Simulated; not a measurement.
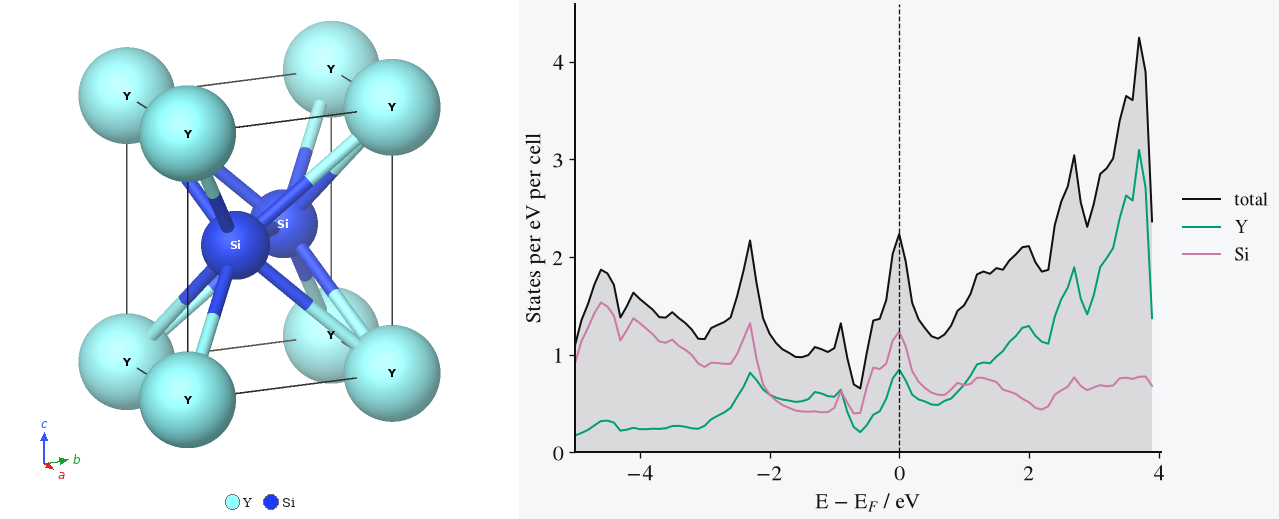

Describe the figure.

Density of states of YSi₂, space group P6/mmm, 3 atoms in the cell, beside the structure. DFT PBE, scalar-relativistic, plane waves, PAW, no spin polarisation, 12×12×12 k mesh, 420 eV cutoff, Gaussian smearing of 0.1 eV. Energies are counted from the Fermi level. The partial curves are projected on Löwdin-orthogonalised atomic shells.

It is a metal. The density of states at the Fermi level is about 1.9 per eV and cell (mean within 0.25 eV), or 0.62 per atom. By projected weight, the states within 0.3 eV of the Fermi level are Si (60 %) and Y (40 %). The tallest peak in the window is at 3.7 eV; by projected weight it is Y (75 %) and Si (25 %).

The PBE single point behind this (3 atoms in its input) needed 47 s on one thread of Arm Neoverse N1, with a peak memory of 0.4 GiB. The host was shared with other jobs. The program was a development build.
